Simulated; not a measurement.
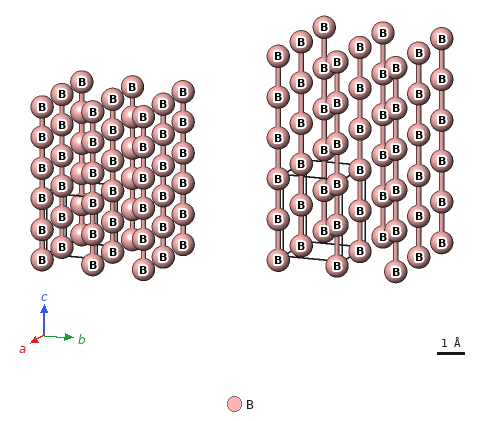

Two geometries of solid B (a generated structure, set up in P4/mmm) (coarse preliminary run), drawn at one scale. One is the start of a relaxation, the other its converged end. Style: ball-and-stick. Shown: the cell of the calculation, repeated 3 × 3 × 3 with one cell outlined, slightly off an axis.

Computed with DFT PBE, scalar-relativistic, plane waves, PAW. Set-up: plane-wave cutoff 420 eV; k-point mesh 8 × 8 × 8; occupations gaussian; smearing width 0.1 eV; no spin polarisation; cell and atoms relaxed; force threshold 0.04 eV/Å; at most 70 steps.

**Which geometry has the lower energy?**

The right one is the relaxed one. After 9 accepted moves (11 points after the start) the energy has fallen by 8.103 eV per cell of the calculation. Largest force component: 4.5 eV/Å at the start, under 0.0001 eV/Å at the end. The pressure goes from 359.45 to 0.02 GPa. The SCF was repeated twice at an unchanged geometry on a basis and grid sized afresh for the cell, which shifted the energy by 0.137 eV per cell of the calculation at most. The largest moves relative to the cell, 0.012 Å, are those of B atoms. The drawn cell changes as follows: a = b 2.044 → 2.370 Å (+15.9 %), c 2.377 → 3.164 Å (+33.1 %); the volume changes by +78.8 %. Near-neighbour distances that change, for instance: B–B 1.171 → 1.582 Å, B–B 1.206 → 1.582 Å, B–B 2.044 → 2.370 Å. The space group stays P4/mmm (No. 123).

Limits of the set-up: the k-point mesh may be coarse for a cell with partly filled bands.

The PBE cell relaxation behind this (2 atoms in its input) took 6.8 s (wall time) on one thread of Arm Neoverse V2, with a peak memory of 0.26 GiB. Launch command: `dft run input.yaml --threads 1 --pin off --max-ram 2560MiB --backend cpu --events-out ev --progress --plain --runs-dir out`. The host was shared, so the time is rough. The program was a development build.
